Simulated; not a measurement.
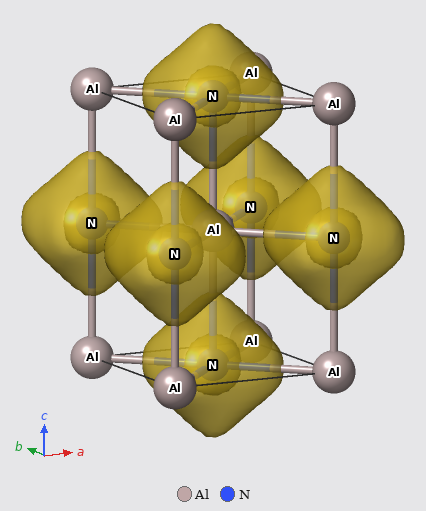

Figure 1: AlN. Isosurface of the ELF at 0.7 (yellow), seen slightly off an axis. Core shells and regions of very low density are left out. Sticks mark near contacts.

Space group I4/mmm; started from the rocksalt prototype, which need not be the ambient phase; changed on purpose from its base cell (epitaxial xy strain -4.0%); computed pressure about 24 GPa in this cell.

Computed with DFT, PBE, plane waves, PAW.

```
Al N
1.0
     1.93811   -1.93811    0.00000
     1.93811    1.93811    0.00000
     0.00000    0.00000    4.18014
Al N
2 2
Cartesian
  0.0000 0.0000 0.0000
  1.9381 0.0000 2.0901
  1.9381 0.0000 0.0000
  0.0000 0.0000 2.0901
```

**Where are the electrons localised?**

The ELF exceeds this value in two regions on N in which the atom's valence shell and bonds are merged, counted in one cell of 4 atoms. Any copies at cell faces, edges or corners count once. Along the contacts the grid gives the following. Al–N (1.94 Å): the ELF peaks at about 0.85 in the valence shell of N, 0.8 Å from its nucleus, and is about 0.80 at the midpoint. Al–N (2.09 Å): the ELF peaks at about 0.85 in the valence shell of N, 0.7 Å from its nucleus, and is about 0.75 at the midpoint.

**Does the calculation give a band gap?**

It is gapped, with a Kohn–Sham gap of 4.7 eV at the computed k-points (the band edges may lie off the mesh, which would make the gap smaller).

Run time: the PBE single point behind this (2 atoms in its input) took 0.59 s of wall time on 2 threads of AMD EPYC 7R13 (Zen 3), with a peak memory of 0.29 GiB. Command: `dft run input.yaml --threads 2 --pin off --max-ram 29491MiB --backend cpu --events-out ev --progress --plain --runs-dir out`. The host was shared with other jobs. The program was a development build.
